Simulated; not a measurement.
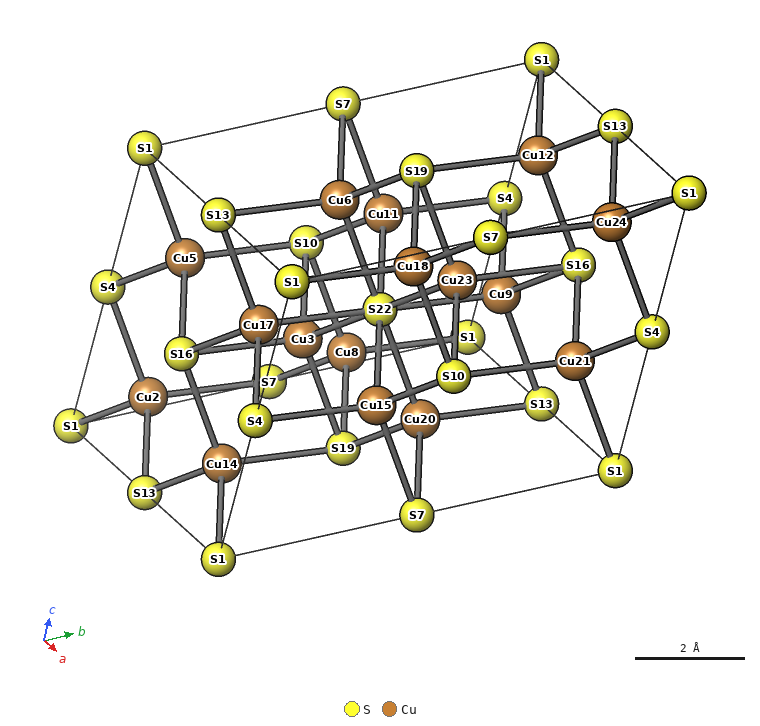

Fig. 1: The structure as given in the input (ball-and-stick view of the cell of the calculation, seen slightly off an axis; atoms are numbered from 1 in the order of the input). An atom can appear more than once, as a periodic image. Near neighbours in the periodic cell (some may lie outside the picture): S has 8 Cu at 2.39 Å; Cu has 4 S at 2.39 Å.

## Run report: Cu$_{2}$S, molecular dynamics (part 1 of 5)

The run: molecular dynamics of Cu$_{2}$S (24 atoms in the cell). Method and program: DFT, PBEsol, plane waves, PAW, no spin polarisation.

The structure was built on a prototype by a generator. The geometry comes from this level: r2SCAN. It belongs to a series of runs on one base structure; here: npt_langevin at 1000 K. Figures and captions count atoms from 1; the log counts them from 0 in places.

### Input file
```yaml
crystal:
  lattice:
    - [0.0, 5.5291529052, 5.5291529052]
    - [5.5291529052, 0.0, 5.5291529052]
    - [5.5291529052, 5.5291529052, 0.0]
  atoms:
    - { symbol: S, position: [0.0, 0.0, 0.0] }
    - { symbol: Cu, position: [0.125, 0.125, 0.125] }
    - { symbol: Cu, position: [0.375, 0.375, 0.375] }
    - { symbol: S, position: [0.0, 0.0, 0.5] }
    - { symbol: Cu, position: [0.125, 0.125, 0.625] }
    - { symbol: Cu, position: [0.375, 0.375, 0.875] }
    - { symbol: S, position: [0.0, 0.5, 0.0] }
    - { symbol: Cu, position: [0.125, 0.625, 0.125] }
    - { symbol: Cu, position: [0.375, 0.875, 0.375] }
    - { symbol: S, position: [0.0, 0.5, 0.5] }
    - { symbol: Cu, position: [0.125, 0.625, 0.625] }
    - { symbol: Cu, position: [0.375, 0.875, 0.875] }
    - { symbol: S, position: [0.5, 0.0, 0.0] }
    - { symbol: Cu, position: [0.625, 0.125, 0.125] }
    - { symbol: Cu, position: [0.875, 0.375, 0.375] }
    - { symbol: S, position: [0.5, 0.0, 0.5] }
    - { symbol: Cu, position: [0.625, 0.125, 0.625] }
    - { symbol: Cu, position: [0.875, 0.375, 0.875] }
    - { symbol: S, position: [0.5, 0.5, 0.0] }
    - { symbol: Cu, position: [0.625, 0.625, 0.125] }
    - { symbol: Cu, position: [0.875, 0.875, 0.375] }
    - { symbol: S, position: [0.5, 0.5, 0.5] }
    - { symbol: Cu, position: [0.625, 0.625, 0.625] }
    - { symbol: Cu, position: [0.875, 0.875, 0.875] }
kpoints:
  mp_grid: { grid: [2, 2, 2] }
hamiltonian:
  xc: pbesol
scf:
  occupations: { method: fermi_dirac, width: 0.086 }
md:
  ensemble: npt_langevin
  temperature: 1000
  timestep: 3.0
  n_steps: 30
  initial_velocities: maxwell_boltzmann
  seed: 6140
```

Run on 4 threads of Arm Neoverse V1, 112 GiB of memory available, shared host.

Launch command:
```bash
dft run input.yaml --threads 4 --pin off --max-ram 3686MiB --backend cpu --events-out ev --progress --plain --runs-dir out
```

### Log
```
Warning: md: disabling space-group detection — thermal motion breaks the input geometry's symmetry, so no spatial operation reduces the k-mesh or symmetrises the density; time reversal is kept, so that k and −k are solved as one point where they differ and the mesh holds both, and exact exchange and, on two spinor components, a DFT+U term hold to it where the run has them: on two components no moment then forms, and a state that bears one, which a typed moment (crystal.atoms[].spin; refused beside efield: under a hybrid functional) reaches, can lie lower, under hf by electronvolts; crystal.symmetry.detect: false (a key that needs symmetry detection or time reversal refuses this as the deck is read) with time_reversal: false beside it drops time reversal too
Engine: dft, aarch64-unknown-linux-gnu
Pseudopotentials: kind: paw
Pseudopotential: S, paw, valence charge 6, recommended cutoff 420 eV (normal), S.paw
Pseudopotential: Cu, paw, valence charge 19, recommended cutoff 420 eV (normal), Cu.paw
Functional definition: PBEsol
  exchange = pbesol_x
  correlation = pbesol_c
Crystal: 24 atoms, lattice volume = 338.069 Å³
Basis set: ecut = 420 eV (smoothed over ±3.0 %; plane waves to 437.0 eV, density to 1747.9 eV), 6975 PW (Γ), exchange–correlation on 108×108×108 points (8 copies of the dense FFT grid, shifted against one another)
Bands: 212, of which v1, the nominal top of the filled ones, is band 176 counted from 1 (175 counted from 0)
Symmetry: 1 space group operations
k-points: 8
Non-local potential: S, projectors of the file, l = 0: 2, l = 1: 2, l = 2: 2
Non-local potential: Cu, projectors of the file, l = 0: 3, l = 1: 2, l = 2: 3, l = 3: 1
PAW form: soft (Blöchl's): semilocal exchange-correlation on the pseudo side does not see the compensation charge
PAW frozen core: S, regenerated for the run's functional, and the local potential with it (the file was generated under x = pbe(κ = 0.804, μ = 0.2195149727645171), c = pbe(β = 0.06672455060314922))
PAW frozen core: Cu, regenerated for the run's functional, and the local potential with it (the file was generated under x = pbe(κ = 0.804, μ = 0.2195149727645171), c = pbe(β = 0.06672455060314922))
PAW one-centre angular grid: S, 110 points (default); XC on 64 Gauss nodes
PAW one-centre angular grid: Cu, 590 points (default); XC on 64 Gauss nodes
Initial density: superposition of atomic densities (neutral atoms: chi_scale 0, normalization atom), corrected by the library's trained network
Initial wavefunctions: pseudopotential atomic-orbital guess
Functional: x = pbesol(κ = 0.804, μ = 0.12345679012345678), c = pbesol(β = 0.046)
SCF iter   1: F=—  HF=-112500.612886 eV  |F-HF|=—  |Δ(HF+E_count)|=         —  Δρ=1.34e-2  dr2=3.54e-1  ethr=1.77e-3  ⟨swp⟩=5.0  Hψ=5937  notcnv=0  defer=1
preconditioner: auto → LDOS  [insulator: Δε(μ)=0.307 eV  Ē_g=8.620 eV  σ=0.086 eV  W_gap=0.55  n_scr=112 (ndim 8)  ℏωp=30.2 eV  f_vac=0.047  D(μ)=3.49/eV (n_scr^D=14)  ε∞_Penn≈13.3  β→1.0]
SCF iter   2: F=—  HF=-112501.187215 eV  |F-HF|=—  |Δ(HF+E_count)|=   5.74e-1  Δρ=3.57e-2  dr2=2.37e0  ethr=1.01e-4  ⟨swp⟩=2.0  Hψ=3494  notcnv=0  defer=154
SCF iter   3: F=—  HF=-112500.526505 eV  |F-HF|=—  |Δ(HF+E_count)|=   6.61e-1  Δρ=1.99e-3  dr2=1.27e-2  ethr=1.01e-4  ⟨swp⟩=2.0  Hψ=3084  notcnv=0  defer=154
SCF iter   4: F=—  HF=-112500.522387 eV  |F-HF|=—  |Δ(HF+E_count)|=   4.12e-3  Δρ=2.70e-4  dr2=1.23e-4  ethr=3.60e-6  ⟨swp⟩=2.0  Hψ=2765  notcnv=0  defer=129
SCF iter   5: F=—  HF=-112500.522405 eV  |F-HF|=—  |Δ(HF+E_count)|=   1.80e-5  Δρ=8.99e-5  dr2=1.64e-5  ethr=3.48e-8  ⟨swp⟩=2.0  Hψ=2832  notcnv=0  defer=129
SCF iter   6: F=—  HF=-112500.522297 eV  |F-HF|=—  |Δ(HF+E_count)|=   1.08e-4  Δρ=8.65e-5  dr2=1.50e-5  ethr=4.65e-9  ⟨swp⟩=2.0  Hψ=2601  notcnv=0  defer=129
SCF iter   7: F=—  HF=-112500.522294 eV  |F-HF|=—  |Δ(HF+E_count)|=   3.45e-6  Δρ=5.27e-6  dr2=6.82e-8  ethr=4.26e-9  ⟨swp⟩=2.0  Hψ=2195  notcnv=0  defer=129
SCF iter   8: F=-112500.522294 eV  HF=-112500.522294 eV  |F-HF|=8.59e-10  |Δ(HF+E_count)|=   1.60e-9  Δρ=9.27e-7  dr2=2.49e-9  ethr=6.82e-12  ⟨swp⟩=4.0  Hψ=5384  notcnv=0
SCF 1 converged in 8 iterations: F = -112500.522294 eV  dr2 = 2.49e-9
  greatest PAW one-centre occupation: 1.000 electrons in one spin orbital (limit 2), on the Cu atom at site 19 (counted from 0), in its partial waves of l = 0
md step     0: t =     0.00 fs  T =   958.3 K  F+E_penalty+E_count = -112500.52229375 eV  E_kin = 2.972980 eV  conserved = -112498.05112273 eV  P_inst = -2.1879 GPa  V = 338.0693 Å³  selection 1  (8 SCF iters)
Crystal: 24 atoms, lattice volume = 338.102 Å³
Initial density: handed on by an earlier stage of this run
Initial wavefunctions: those handed on with the density
iter 1 solved again at ethr=3.81e-6 eV; its pass at ethr=3.10e-3 eV (dr2=1.34e-2 eV) is discarded
SCF iter   1: F=—  HF=-112500.503425 eV  |F-HF|=—  |Δ(HF+E_count)|=         —  Δρ=2.61e-3  dr2=1.28e-2  ethr=3.81e-6  ⟨swp⟩=3.0  Hψ=8465  notcnv=0
preconditioner: auto → LDOS  [insulator: Δε(μ)=0.390 eV  Ē_g=8.681 eV  σ=0.086 eV  W_gap=0.63  n_scr=112 (ndim 8)  ℏωp=30.2 eV  f_vac=0.045  D(μ)=2.75/eV (n_scr^D=14)  ε∞_Penn≈13.1  β→1.0]
SCF iter   2: F=—  HF=-112500.503291 eV  |F-HF|=—  |Δ(HF+E_count)|=   1.34e-4  Δρ=2.15e-3  dr2=1.29e-2  ethr=3.63e-6  ⟨swp⟩=2.0  Hψ=3076  notcnv=0
SCF iter   3: F=—  HF=-112500.500920 eV  |F-HF|=—  |Δ(HF+E_count)|=   2.37e-3  Δρ=1.11e-3  dr2=2.74e-3  ethr=3.63e-6  ⟨swp⟩=2.0  Hψ=2747  notcnv=0
SCF iter   4: F=—  HF=-112500.500404 eV  |F-HF|=—  |Δ(HF+E_count)|=   5.16e-4  Δρ=1.90e-4  dr2=1.67e-4  ethr=7.79e-7  ⟨swp⟩=2.0  Hψ=2336  notcnv=0
SCF iter   5: F=—  HF=-112500.500358 eV  |F-HF|=—  |Δ(HF+E_count)|=   4.60e-5  Δρ=4.39e-5  dr2=4.18e-6  ethr=4.74e-8  ⟨swp⟩=2.0  Hψ=2528  notcnv=0
SCF iter   6: F=—  HF=-112500.500130 eV  |F-HF|=—  |Δ(HF+E_count)|=   2.28e-4  Δρ=3.17e-5  dr2=1.86e-6  ethr=1.19e-9  ⟨swp⟩=2.0  Hψ=2955  notcnv=0
SCF iter   7: F=—  HF=-112500.500130 eV  |F-HF|=—  |Δ(HF+E_count)|=   3.05e-7  Δρ=7.86e-6  dr2=1.40e-7  ethr=5.27e-10  ⟨swp⟩=2.0  Hψ=2354  notcnv=0
SCF iter   8: F=—  HF=-112500.500130 eV  |F-HF|=—  |Δ(HF+E_count)|=   1.01e-8  Δρ=3.25e-6  dr2=2.71e-8  ethr=6.82e-12  ⟨swp⟩=4.0  Hψ=5403  notcnv=0
SCF iter   9: F=-112500.500130 eV  HF=-112500.500130 eV  |F-HF|=1.46e-9  |Δ(HF+E_count)|=  8.88e-10  Δρ=7.77e-7  dr2=1.39e-9  ethr=6.82e-12  ⟨swp⟩=4.0  Hψ=4737  notcnv=0
SCF 2 converged in 9 iterations: F = -112500.500130 eV  dr2 = 1.39e-9
  greatest PAW one-centre occupation: 1.000 electrons in one spin orbital (limit 2), on the Cu atom at site 13 (counted from 0), in its partial waves of l = 0
md step     1: t =     3.00 fs  T =   915.3 K  F+E_penalty+E_count = -112500.50012954 eV  E_kin = 2.839429 eV  conserved = -112498.05115602 eV  P_inst = -2.1748 GPa  V = 338.1016 Å³  selection 1  (9 SCF iters)
[... from here on the SCF iterations and repeated set-up lines of each step are left out, up to the last step ...]
SCF 3 converged in 9 iterations: F = -112500.437217 eV  dr2 = 2.13e-9
md step     2: t =     6.00 fs  T =   925.1 K  F+E_penalty+E_count = -112500.43721747 eV  E_kin = 2.869965 eV  conserved = -112498.05087920 eV  P_inst = -1.9764 GPa  V = 338.0964 Å³  selection 1  (9 SCF iters)
SCF 4 converged in 9 iterations: F = -112500.332389 eV  dr2 = 2.57e-9
md step     3: t =     9.00 fs  T =   963.5 K  F+E_penalty+E_count = -112500.33238908 eV  E_kin = 2.988928 eV  conserved = -112498.05167286 eV  P_inst = -1.6150 GPa  V = 338.0588 Å³  selection 1  (9 SCF iters)
SCF 5 converged in 9 iterations: F = -112500.185824 eV  dr2 = 3.12e-9
md step     4: t =    12.00 fs  T =   864.2 K  F+E_penalty+E_count = -112500.18582385 eV  E_kin = 2.681031 eV  conserved = -112498.05062033 eV  P_inst = -1.3087 GPa  V = 338.1198 Å³  selection 1  (9 SCF iters)
SCF 6 converged in 7 iterations: F = -112500.015660 eV  dr2 = 3.27e-9
md step     5: t =    15.00 fs  T =   787.7 K  F+E_penalty+E_count = -112500.01565950 eV  E_kin = 2.443494 eV  conserved = -112498.04978032 eV  P_inst = -0.9361 GPa  V = 338.2121 Å³  selection 1  (7 SCF iters)
SCF 7 converged in 7 iterations: F = -112499.837971 eV  dr2 = 3.23e-9
md step     6: t =    18.00 fs  T =   775.5 K  F+E_penalty+E_count = -112499.83797126 eV  E_kin = 2.405800 eV  conserved = -112498.04859210 eV  P_inst = -0.4597 GPa  V = 338.2257 Å³  selection 1  (7 SCF iters)
SCF 8 converged in 7 iterations: F = -112499.681787 eV  dr2 = 5.35e-9
md step     7: t =    21.00 fs  T =   692.2 K  F+E_penalty+E_count = -112499.68178660 eV  E_kin = 2.147392 eV  conserved = -112498.04712091 eV  P_inst = -0.0588 GPa  V = 338.1319 Å³  selection 1  (7 SCF iters)
SCF 9 converged in 7 iterations: F = -112499.564250 eV  dr2 = 2.08e-8
md step     8: t =    24.00 fs  T =   636.2 K  F+E_penalty+E_count = -112499.56425019 eV  E_kin = 1.973703 eV  conserved = -112498.04669624 eV  P_inst = 0.3344 GPa  V = 337.9374 Å³  selection 1  (7 SCF iters)
SCF 10 converged in 7 iterations: F = -112499.482757 eV  dr2 = 1.76e-8
md step     9: t =    27.00 fs  T =   651.7 K  F+E_penalty+E_count = -112499.48275711 eV  E_kin = 2.021632 eV  conserved = -112498.04640110 eV  P_inst = 0.7157 GPa  V = 337.7699 Å³  selection 1  (7 SCF iters)
SCF 11 converged in 8 iterations: F = -112499.455299 eV  dr2 = 1.53e-8
md step    10: t =    30.00 fs  T =   689.7 K  F+E_penalty+E_count = -112499.45529941 eV  E_kin = 2.139465 eV  conserved = -112498.04668587 eV  P_inst = 0.9594 GPa  V = 337.7031 Å³  selection 1  (8 SCF iters)
SCF 12 converged in 7 iterations: F = -112499.480332 eV  dr2 = 2.00e-8
md step    11: t =    33.00 fs  T =   759.2 K  F+E_penalty+E_count = -112499.48033175 eV  E_kin = 2.355089 eV  conserved = -112498.04748719 eV  P_inst = 1.0776 GPa  V = 337.7831 Å³  selection 1  (7 SCF iters)
SCF 13 converged in 7 iterations: F = -112499.531786 eV  dr2 = 2.24e-8
md step    12: t =    36.00 fs  T =   857.1 K  F+E_penalty+E_count = -112499.53178576 eV  E_kin = 2.659021 eV  conserved = -112498.04912779 eV  P_inst = 1.1539 GPa  V = 337.9977 Å³  selection 1  (7 SCF iters)
SCF 14 converged in 7 iterations: F = -112499.597063 eV  dr2 = 1.42e-8
md step    13: t =    39.00 fs  T =   848.3 K  F+E_penalty+E_count = -112499.59706337 eV  E_kin = 2.631631 eV  conserved = -112498.04995660 eV  P_inst = 1.1290 GPa  V = 338.1846 Å³  selection 1  (7 SCF iters)
SCF 15 converged in 7 iterations: F = -112499.670062 eV  dr2 = 3.88e-9
md step    14: t =    42.00 fs  T =   905.4 K  F+E_penalty+E_count = -112499.67006152 eV  E_kin = 2.808912 eV  conserved = -112498.05174706 eV  P_inst = 1.1680 GPa  V = 338.3050 Å³  selection 1  (7 SCF iters)
SCF 16 converged in 7 iterations: F = -112499.724069 eV  dr2 = 4.94e-9
md step    15: t =    45.00 fs  T =   923.0 K  F+E_penalty+E_count = -112499.72406891 eV  E_kin = 2.863496 eV  conserved = -112498.05179871 eV  P_inst = 1.1915 GPa  V = 338.4092 Å³  selection 1  (7 SCF iters)
SCF 17 converged in 7 iterations: F = -112499.739979 eV  dr2 = 1.58e-8
md step    16: t =    48.00 fs  T =  1035.8 K  F+E_penalty+E_count = -112499.73997923 eV  E_kin = 3.213269 eV  conserved = -112498.05227822 eV  P_inst = 1.3338 GPa  V = 338.6140 Å³  selection 1  (7 SCF iters)
SCF 18 converged in 7 iterations: F = -112499.713675 eV  dr2 = 1.93e-8
md step    17: t =    51.00 fs  T =  1070.9 K  F+E_penalty+E_count = -112499.71367511 eV  E_kin = 3.322077 eV  conserved = -112498.05226008 eV  P_inst = 1.4348 GPa  V = 338.9438 Å³  selection 1  (7 SCF iters)
SCF 19 converged in 7 iterations: F = -112499.649941 eV  dr2 = 1.59e-8
md step    18: t =    54.00 fs  T =  1038.1 K  F+E_penalty+E_count = -112499.64994100 eV  E_kin = 3.220525 eV  conserved = -112498.05215287 eV  P_inst = 1.4974 GPa  V = 339.3595 Å³  selection 1  (7 SCF iters)
SCF 20 converged in 7 iterations: F = -112499.552028 eV  dr2 = 7.80e-9
md step    19: t =    57.00 fs  T =   984.7 K  F+E_penalty+E_count = -112499.55202848 eV  E_kin = 3.054883 eV  conserved = -112498.05077988 eV  P_inst = 1.5543 GPa  V = 339.9076 Å³  selection 1  (7 SCF iters)
SCF 21 converged in 9 iterations: F = -112499.437716 eV  dr2 = 4.19e-9
md step    20: t =    60.00 fs  T =   967.9 K  F+E_penalty+E_count = -112499.43771639 eV  E_kin = 3.002627 eV  conserved = -112498.04993060 eV  P_inst = 1.6627 GPa  V = 340.5573 Å³  selection 1  (9 SCF iters)
SCF 22 converged in 8 iterations: F = -112499.314841 eV  dr2 = 2.71e-9
md step    21: t =    63.00 fs  T =   989.4 K  F+E_penalty+E_count = -112499.31484082 eV  E_kin = 3.069299 eV  conserved = -112498.04964415 eV  P_inst = 1.8141 GPa  V = 341.2927 Å³  selection 1  (8 SCF iters)
SCF 23 converged in 8 iterations: F = -112499.200966 eV  dr2 = 4.23e-9
md step    22: t =    66.00 fs  T =  1030.0 K  F+E_penalty+E_count = -112499.20096570 eV  E_kin = 3.195252 eV  conserved = -112498.05055831 eV  P_inst = 1.9559 GPa  V = 342.1056 Å³  selection 1  (8 SCF iters)
SCF 24 converged in 8 iterations: F = -112499.092080 eV  dr2 = 4.68e-9
md step    23: t =    69.00 fs  T =  1113.8 K  F+E_penalty+E_count = -112499.09208025 eV  E_kin = 3.455325 eV  conserved = -112498.05147072 eV  P_inst = 2.1135 GPa  V = 342.9623 Å³  selection 1  (8 SCF iters)
SCF 25 converged in 8 iterations: F = -112498.969306 eV  dr2 = 8.72e-9
md step    24: t =    72.00 fs  T =  1040.9 K  F+E_penalty+E_count = -112498.96930553 eV  E_kin = 3.229074 eV  conserved = -112498.05056975 eV  P_inst = 2.1362 GPa  V = 343.7918 Å³  selection 1  (8 SCF iters)
SCF 26 converged in 7 iterations: F = -112498.844235 eV  dr2 = 2.31e-8
md step    25: t =    75.00 fs  T =  1048.6 K  F+E_penalty+E_count = -112498.84423539 eV  E_kin = 3.253086 eV  conserved = -112498.05028617 eV  P_inst = 2.2150 GPa  V = 344.6229 Å³  selection 1  (7 SCF iters)
SCF 27 converged in 8 iterations: F = -112498.713279 eV  dr2 = 4.06e-9
md step    26: t =    78.00 fs  T =  1174.4 K  F+E_penalty+E_count = -112498.71327927 eV  E_kin = 3.643424 eV  conserved = -112498.05054236 eV  P_inst = 2.3844 GPa  V = 345.4826 Å³  selection 1  (8 SCF iters)
SCF 28 converged in 8 iterations: F = -112498.596303 eV  dr2 = 2.31e-9
md step    27: t =    81.00 fs  T =  1124.2 K  F+E_penalty+E_count = -112498.59630276 eV  E_kin = 3.487451 eV  conserved = -112498.04980306 eV  P_inst = 2.3511 GPa  V = 346.3232 Å³  selection 1  (8 SCF iters)
SCF 29 converged in 7 iterations: F = -112498.503130 eV  dr2 = 1.02e-8
md step    28: t =    84.00 fs  T =  1109.6 K  F+E_penalty+E_count = -112498.50312965 eV  E_kin = 3.442117 eV  conserved = -112498.04946421 eV  P_inst = 2.2808 GPa  V = 347.1724 Å³  selection 1  (7 SCF iters)
SCF 30 converged in 8 iterations: F = -112498.449997 eV  dr2 = 3.68e-9
md step    29: t =    87.00 fs  T =  1106.6 K  F+E_penalty+E_count = -112498.44999662 eV  E_kin = 3.433062 eV  conserved = -112498.04784273 eV  P_inst = 2.1171 GPa  V = 348.0128 Å³  selection 1  (8 SCF iters)
Crystal: 24 atoms, lattice volume = 348.835 Å³
iter 1 solved again at ethr=5.94e-6 eV; its pass at ethr=3.10e-3 eV (dr2=2.09e-2 eV) is discarded
SCF iter   1: F=—  HF=-112498.470952 eV  |F-HF|=—  |Δ(HF+E_count)|=         —  Δρ=3.45e-3  dr2=2.03e-2  ethr=5.94e-6  ⟨swp⟩=2.0  Hψ=9797  notcnv=0
preconditioner: auto → LDOS  [insulator: Δε(μ)=0.390 eV  Ē_g=8.709 eV  σ=0.086 eV  W_gap=0.56  n_scr=112 (ndim 8)  ℏωp=29.8 eV  f_vac=0.046  D(μ)=2.20/eV (n_scr^D=8)  ε∞_Penn≈12.7  β→1.0]
SCF iter   2: F=—  HF=-112498.468993 eV  |F-HF|=—  |Δ(HF+E_count)|=   1.96e-3  Δρ=2.64e-3  dr2=2.06e-2  ethr=5.76e-6  ⟨swp⟩=2.0  Hψ=3099  notcnv=0
SCF iter   3: F=—  HF=-112498.466359 eV  |F-HF|=—  |Δ(HF+E_count)|=   2.63e-3  Δρ=1.84e-3  dr2=8.10e-3  ethr=5.76e-6  ⟨swp⟩=2.0  Hψ=3073  notcnv=0
SCF iter   4: F=—  HF=-112498.464894 eV  |F-HF|=—  |Δ(HF+E_count)|=   1.47e-3  Δρ=4.42e-4  dr2=6.56e-4  ethr=2.30e-6  ⟨swp⟩=2.0  Hψ=2878  notcnv=0
SCF iter   5: F=—  HF=-112498.464764 eV  |F-HF|=—  |Δ(HF+E_count)|=   1.30e-4  Δρ=1.01e-4  dr2=2.12e-5  ethr=1.86e-7  ⟨swp⟩=2.0  Hψ=2320  notcnv=0
SCF iter   6: F=—  HF=-112498.464639 eV  |F-HF|=—  |Δ(HF+E_count)|=   1.25e-4  Δρ=4.18e-5  dr2=3.44e-6  ethr=6.03e-9  ⟨swp⟩=2.0  Hψ=3089  notcnv=0
SCF iter   7: F=—  HF=-112498.464638 eV  |F-HF|=—  |Δ(HF+E_count)|=   4.31e-7  Δρ=1.12e-5  dr2=2.61e-7  ethr=9.79e-10  ⟨swp⟩=2.0  Hψ=3073  notcnv=0
SCF iter   8: F=—  HF=-112498.464638 eV  |F-HF|=—  |Δ(HF+E_count)|=   4.81e-8  Δρ=4.55e-6  dr2=4.09e-8  ethr=7.41e-11  ⟨swp⟩=2.0  Hψ=2485  notcnv=0
SCF iter   9: F=-112498.464638 eV  HF=-112498.464638 eV  |F-HF|=5.98e-9  |Δ(HF+E_count)|=   7.48e-9  Δρ=1.82e-6  dr2=6.93e-9  ethr=6.82e-12  ⟨swp⟩=4.0  Hψ=5161  notcnv=0
SCF 31 converged in 9 iterations: F = -112498.464638 eV  dr2 = 6.93e-9
md step    30: t =    90.00 fs  T =  1143.9 K  F+E_penalty+E_count = -112498.46463829 eV  E_kin = 3.548587 eV  conserved = -112498.04795161 eV  P_inst = 1.8697 GPa  V = 348.8346 Å³  selection 1  (9 SCF iters)
Basis set: ecut = 420 eV, 6855 PW (Γ), exchange–correlation on 108×108×108 points (8 copies of the dense FFT grid, shifted against one another)
Initial wavefunctions: pseudopotential atomic-orbital guess (no wavefunctions were taken with the density)
iter 1 solved again at ethr=1.12e-7 eV; its pass at ethr=3.10e-3 eV (dr2=3.93e-4 eV) is discarded
SCF iter   1: F=—  HF=-112498.463825 eV  |F-HF|=—  |Δ(HF+E_count)|=         —  Δρ=1.28e-5  dr2=8.45e-8  ethr=1.12e-7  ⟨swp⟩=3.0  Hψ=10405  notcnv=0
eigensolver tolerance schedule: the retry pair's looser diagonalisation over-reported the residual by 4647.11 of it (diagonalisation noise at 0.20 of the residual, at the tolerance the schedule requests for it); recorded, not acted on — ethr = c·dr2/N_el stays at c = 1.0e-1
preconditioner: auto → LDOS  [insulator: Δε(μ)=0.392 eV  Ē_g=8.707 eV  σ=0.086 eV  W_gap=0.57  n_scr=112 (ndim 8)  ℏωp=29.8 eV  f_vac=0.046  D(μ)=2.21/eV (n_scr^D=8)  ε∞_Penn≈12.7  β→1.0]
SCF iter   2: F=—  HF=-112498.463709 eV  |F-HF|=—  |Δ(HF+E_count)|=   1.15e-4  Δρ=2.85e-5  dr2=1.63e-6  ethr=2.40e-11  ⟨swp⟩=3.1  Hψ=4112  notcnv=0
SCF iter   3: F=—  HF=-112498.463709 eV  |F-HF|=—  |Δ(HF+E_count)|=   1.48e-7  Δρ=2.31e-5  dr2=1.06e-6  ethr=2.40e-11  ⟨swp⟩=3.0  Hψ=3630  notcnv=0
SCF iter   4: F=—  HF=-112498.463709 eV  |F-HF|=—  |Δ(HF+E_count)|=   2.30e-7  Δρ=8.43e-6  dr2=1.45e-7  ethr=2.40e-11  ⟨swp⟩=2.0  Hψ=3089  notcnv=0
SCF iter   5: F=-112498.463709 eV  HF=-112498.463709 eV  |F-HF|=1.40e-8  |Δ(HF+E_count)|=   3.26e-8  Δρ=2.25e-6  dr2=1.11e-8  ethr=6.82e-12  ⟨swp⟩=2.0  Hψ=5529  notcnv=0
SCF 32 converged in 5 iterations: F = -112498.463709 eV  dr2 = 1.11e-8
```

The PBEsol dynamics run behind this (24 atoms in its input) took 7.3 min (wall time) on 4 threads of Arm Neoverse V1. The machine was shared, so the time is rough. The program was a development build.
